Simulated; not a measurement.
GW calculation of SnO$_{2}$

SnO$_{2}$ (3 atoms in the cell), computed with G0W0 on PBE, plane waves, PAW, no spin polarisation.

The structure was built on a prototype by a generator. The geometry comes from this level: r2SCAN. It belongs to a series of runs on one base structure; here: bands and screening cutoff. Figures and captions count atoms from 1; the log counts them from 0 in places.

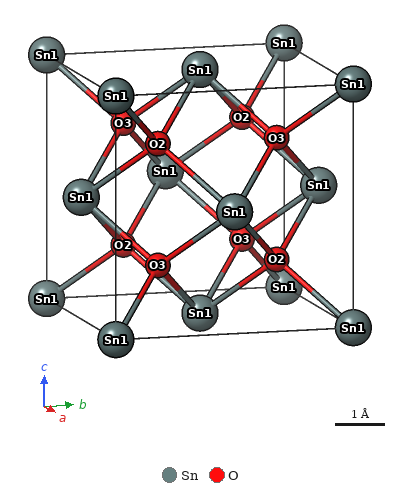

**Figure 1.** The input geometry (ball-and-stick view of the cell 4 times as large as that of the calculation, set on its symmetry axes, seen slightly off an axis; atoms are numbered from 1 in the order of the input).

Input file
```yaml
crystal:
  lattice:
    - [0.0, 2.5334669701, 2.5334669701]
    - [2.5334669701, 0.0, 2.5334669701]
    - [2.5334669701, 2.5334669701, 0.0]
  atoms:
    - { symbol: Sn, position: [0.0, 0.0, 0.0] }
    - { symbol: O, position: [0.25, 0.25, 0.25] }
    - { symbol: O, position: [0.75, 0.75, 0.75] }
kpoints:
  mp_grid: { grid: [4, 4, 4] }
hamiltonian:
  xc: pbe
scf:
  occupations: { method: fixed }
gw:
  n_empty_bands: 224
  ecut_chi: 210
  qp_bands: [v2, c2]
  qp_kpoints: band_edges
  screening: { model: contour_deformation }
```

Hardware: 2 threads of Arm Neoverse V2, 128 GiB of memory available, shared host.

Run as:
```bash
dft run input.yaml --threads 2 --pin off --max-ram 3686MiB --backend cpu --events-out ev --progress --plain --runs-dir out
```

What the program printed
```
Engine: dft, aarch64-unknown-linux-gnu
Pseudopotentials: kind: paw
Pseudopotential: Sn, paw, valence charge 14, recommended cutoff 420 eV (normal), Sn.paw
Pseudopotential: O, paw, valence charge 6, recommended cutoff 420 eV (normal), O.paw
Functional definition: PBE
  parameter kappa = 0.804
  parameter beta = 0.06672455060314922
  exchange = pbe_x(kappa = kappa, mu = beta*pi^2/3)
  correlation = pbe_c(beta = beta)
Crystal: 3 atoms, lattice volume = 32.522 Å³
Basis set: ecut = 420 eV, 609 PW (Γ)
Bands: 17, of which v1, the nominal top of the filled ones, is band 13 counted from 1 (12 counted from 0)
Symmetry: 48 space group operations
Space group: Fm-3m (ITA 225), of the structure as read, at distance tolerance 3.2e-5 Å
k-points: 8 of 64
Non-local potential: Sn, projectors of the file, l = 0: 2, l = 1: 2, l = 2: 2, l = 3: 2
Non-local potential: O, projectors of the file, l = 0: 2, l = 1: 2, l = 2: 1
PAW form: soft (Blöchl's): semilocal exchange-correlation on the pseudo side does not see the compensation charge
PAW one-centre angular grid: Sn, 590 points (default); XC on 64 Gauss nodes
PAW one-centre angular grid: O, 110 points (default); XC on 64 Gauss nodes
Initial density: superposition of atomic densities (neutral atoms: chi_scale 0, normalization atom), corrected by the library's trained network
Initial wavefunctions: pseudopotential atomic-orbital guess
Functional: x = pbe(κ = 0.804, μ = 0.2195149727645171), c = pbe(β = 0.06672455060314922)
SCF iter   1: F=—  HF=-7158.176990 eV  |F-HF|=—  |Δ(HF+E_count)|=         —  Δρ=5.85e-3  dr2=1.06e-2  ethr=1.77e-3  ⟨swp⟩=4.1  Hψ=586  notcnv=0  defer=12
preconditioner: auto → none  [insulator: Δε(μ)=0.352 eV  Ē_g=20.052 eV  n_scr=14 (ndim 8)  ℏωp=33.2 eV  f_vac=0.031  ε∞_Penn≈3.7]
SCF iter   2: F=—  HF=-7158.174222 eV  |F-HF|=—  |Δ(HF+E_count)|=   2.77e-3  Δρ=3.21e-3  dr2=2.25e-3  ethr=4.09e-5  ⟨swp⟩=2.0  Hψ=272  notcnv=0  defer=14
SCF iter   3: F=—  HF=-7158.173750 eV  |F-HF|=—  |Δ(HF+E_count)|=   4.71e-4  Δρ=6.21e-4  dr2=6.94e-5  ethr=8.66e-6  ⟨swp⟩=2.0  Hψ=204  notcnv=0  defer=14
SCF iter   4: F=—  HF=-7158.173981 eV  |F-HF|=—  |Δ(HF+E_count)|=   2.31e-4  Δρ=1.09e-4  dr2=2.50e-6  ethr=2.67e-7  ⟨swp⟩=2.1  Hψ=217  notcnv=0  defer=14
iter 5 did not close the SCF: its close was put off for the readings that it lacked (scf_convergence_deferred on its scf_iter line)
SCF iter   5: F=-7158.173988 eV  HF=-7158.173988 eV  |F-HF|=6.91e-8  |Δ(HF+E_count)|=   7.08e-6  Δρ=1.20e-5  dr2=2.89e-8  ethr=9.61e-9  ⟨swp⟩=2.5  Hψ=242  notcnv=0  defer=14
SCF iter   6: F=-7158.173988 eV  HF=-7158.173988 eV  |F-HF|=2.23e-9  |Δ(HF+E_count)|=   8.64e-8  Δρ=3.30e-6  dr2=2.58e-9  ethr=1.11e-10  ⟨swp⟩=3.2  Hψ=545  notcnv=0
SCF 1 converged in 6 iterations: F = -7158.173988 eV  dr2 = 2.58e-9
  greatest PAW one-centre occupation: 0.995 electrons in one spin orbital (limit 2), on the Sn atom at site 0 (counted from 0), in its partial waves of l = 2
```

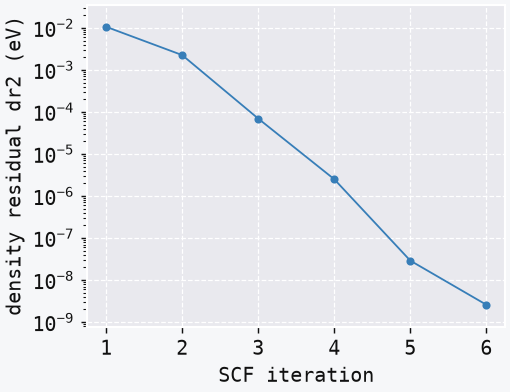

**Figure 2.** Convergence of the self-consistent field: density residual dr2 against the SCF iteration. The residual falls at every step.

```
NSCF: frozen V_eff on 8 k-points
G₀W₀ screening: q 1/8
G₀W₀ screening: q 2/8 (q-point 5)
G₀W₀ screening: q 3/8 (q-point 6)
G₀W₀ screening: q 4/8 (q-point 2)
G₀W₀ screening: q 5/8 (q-point 4)
G₀W₀ screening: q 6/8 (q-point 8)
G₀W₀ screening: q 7/8 (q-point 3)
G₀W₀ screening: q 8/8 (q-point 7)
G₀W₀ self-energy: k 1/5
G₀W₀ self-energy: k 2/5
G₀W₀ self-energy: k 3/5
G₀W₀ self-energy: k 4/5
G₀W₀ self-energy: k 5/5
NSCF: frozen V_eff on 1 k-points
SCF converged after 6 iterations
Free energy (F): -7158.173988 eV
Harris-Foulkes:  -7158.173988 eV  (|F-HF|=2.23e-9)
Internal energy: -7158.173988 eV  (E = F + TS)
E sigma→0 (E₀):  -7158.173988 eV
Fermi energy:    11.780175 eV
--- Per-component energies (eV) ---
  E_band       = -7.450862
  E_kinetic    = 543.187747
  E_local      = -1181.738124  (includes V_loc(G=0)·N_el)
  E_nonlocal   = 67.181395
  E_hartree    = 645.870602
  E_xc         = -527.888980
  E_vxc        = -282.666139  (∫ρ·V_xc dr)
  E_paw        = -4464.456176  (= ΣΔE_a)
  E_vpaw       = -445.163102  (= ΣTr[D̂ρ^β])
  E_aug_tail   = 0.004935  (compensation charges beyond the density's cutoff)
  E_ewald      = -2240.335386
  E_smearing   = -0.000000  (= −TS)
  E_closure    = 0.000000  (closes the sum)
  Σ components = -7158.173988   (vs F -7158.173988, Δ=0.00e0)
--- Band table (eV; the first three rows and the last of 8) ---
  k-point 0: bands = ["-8.8012", "-8.8012", "-8.8012", "-8.6449", "-8.6449", "-7.9487", "-3.9978", "8.8486", "8.8486", "8.8486", "10.3822", "10.3822", "10.3822", "12.0603", "18.9225", "18.9225", "18.9225"]
  k-point 1: bands = ["-9.0518", "-8.7651", "-8.7651", "-8.6390", "-8.6390", "-7.2543", "-4.0848", "7.0411", "8.5802", "8.5802", "8.6877", "10.0104", "10.0104", "15.1063", "18.9124", "20.3502", "20.3502"]
  k-point 2: bands = ["-9.3049", "-8.7532", "-8.7532", "-8.6079", "-8.6079", "-5.7903", "-5.0328", "5.8824", "7.8623", "8.3543", "8.3543", "9.6456", "9.6456", "16.6959", "19.8393", "22.2416", "22.2416"]
  k-point 7: bands = ["-9.0954", "-9.0954", "-8.6913", "-8.6279", "-8.6278", "-5.0014", "-5.0014", "3.6001", "5.6848", "8.6057", "8.6057", "11.4615", "11.7802", "16.2904", "20.9914", "21.5752", "21.5752"]
--- G₀W₀: contour deformation, 8 samples at zero and on the imaginary axis and 3 off it, 64 q-points, 224 empty bands' worth ---
  eigenvalues of the whole cell's RPA ε∞ on this k-mesh (on a slab, of 1 + 4πα/V) = 8.5620, 8.5620, 8.5620; static W/v taken at q = 0 is 0.116795
  gw.qp_kpoints: band_edges: 5 of 8 stored k-points solved, in 1 pass; an edge of the gap read off the rows below is read off those points alone
    valence top: of the k-points left out ik 4 came nearest to being solved in a further pass, in band 13 (counted from 1, as in the quasiparticle table): it holds the edge there only if its correction is more favourable than any solved in that band by at least 0.746 eV; those differ by 0.071 eV
    conduction bottom: of the k-points left out ik 1 came nearest to being solved in a further pass, in band 14 (counted from 1, as in the quasiparticle table): it holds the edge there only if its correction is more favourable than any solved in that band by at least 3.046 eV; those differ by 0.408 eV
    ik  band        ε_KS         Σx   Σc(E_QP)       V_xc       Z   E_QP_lin       E_QP  E_QP is
     0    12     10.3822   -25.7760     4.5817   -20.6003  0.7047     9.7732     9.7882  root
     0    13     10.3822   -25.7760     4.5817   -20.6003  0.7047     9.7732     9.7882  root
     0    14     12.0603   -14.7230    -3.7542   -18.7253  0.7790    12.3100    12.3085  root
     0    15     18.9225    -7.9747    -5.1785   -13.4822  0.7802    19.2553    19.2516  root
     3    12     11.0534   -26.4925     4.5202   -21.4071  0.7102    10.4754    10.4882  root
     3    13     11.0534   -26.4925     4.5202   -21.4071  0.7102    10.4754    10.4882  root
     3    14     14.8494   -15.1252    -4.0439   -19.6590  0.7618    15.3471    15.3393  root
     3    15     17.5234    -7.7136    -4.7550   -12.6315  0.7945    17.6869    17.6863  root
     5    12     10.0043   -26.4075     4.8570   -20.9253  0.6973     9.3607     9.3791  root
     5    13     11.3231   -26.6817     4.5225   -21.6060  0.7115    10.7578    10.7698  root
     5    14     16.1882   -15.4208    -4.4503   -20.5263  0.7475    16.8595    16.8434  root
     5    15     19.7578    -9.4888    -4.9930   -14.8511  0.7698    20.1300    20.1271  root
     6    12     11.5810   -26.9952     4.4515   -22.0081  0.7135    11.0347    11.0454  root
     6    13     11.6600   -26.8656     4.5583   -21.7708  0.7118    11.1125    11.1235  root
     6    14     15.0856   -11.8638    -4.5033   -16.7383  0.7769    15.4610    15.4567  root
     6    15     19.0458   -10.3848    -5.1330   -15.9474  0.7717    19.4817    19.4753  root
     7    12     11.4615   -26.6950     4.5909   -21.5559  0.7102    10.9022    10.9133  root
     7    13     11.7802   -27.1779     4.4193   -22.2352  0.7147    11.2467    11.2568  root
     7    14     16.2904   -14.3646    -4.7372   -19.7579  0.7529    16.9635    16.9465  root
     7    15     20.9914    -5.8344    -4.9463   -10.8414  0.7873    21.0523    21.0521  root
```

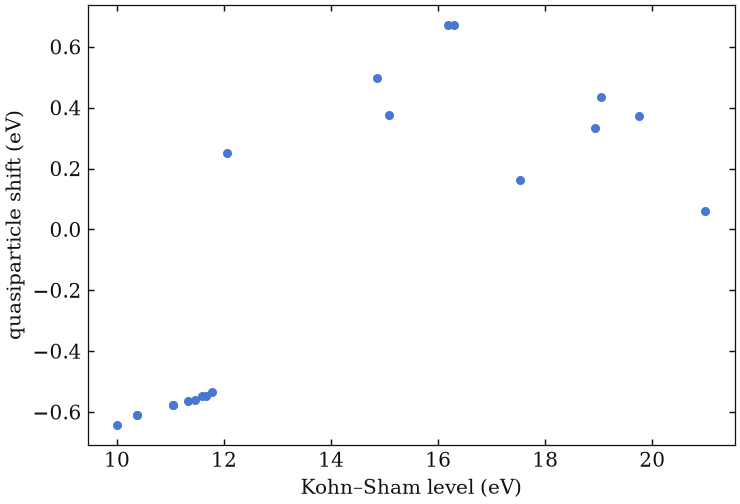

**Figure 3.** Quasiparticle corrections (linearised) against the Kohn–Sham levels, for the bands and k-points computed. On this mesh the gap goes from 0.28 to 1.05 eV.

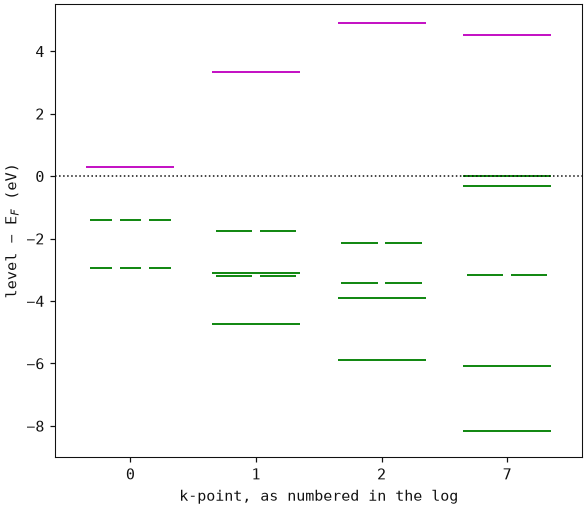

**Figure 4.** Kohn–Sham levels near the Fermi level (dotted) at the few k-points that the log prints; levels within 0.02 eV of each other stand side by side. Among these points the highest filled and lowest empty levels are 0.28 eV apart, which is the gap on the mesh.

Summary

```json
{"quantity": "outcome", "value": "converged"}
{"quantity": "space group (tolerance 0.01 Å)", "value": "Fm-3m (225)"}
{"quantity": "electrons treated", "value": "26"}
{"quantity": "free energy", "value": "−7158.1740 eV"}
{"quantity": "Fermi energy", "value": "11.780 eV"}
{"quantity": "gap on the k-point mesh", "value": "0.28 eV"}
{"quantity": "quasiparticle gap on the mesh", "value": "1.05 eV"}
{"quantity": "wall time", "value": "28 s (CPU time 55 s)"}
{"quantity": "peak memory", "value": "0.48 GiB"}
```

The GW levels are not extrapolated in basis or mesh. The k-point mesh may be coarse for a cell of this size, so the results may not be converged.
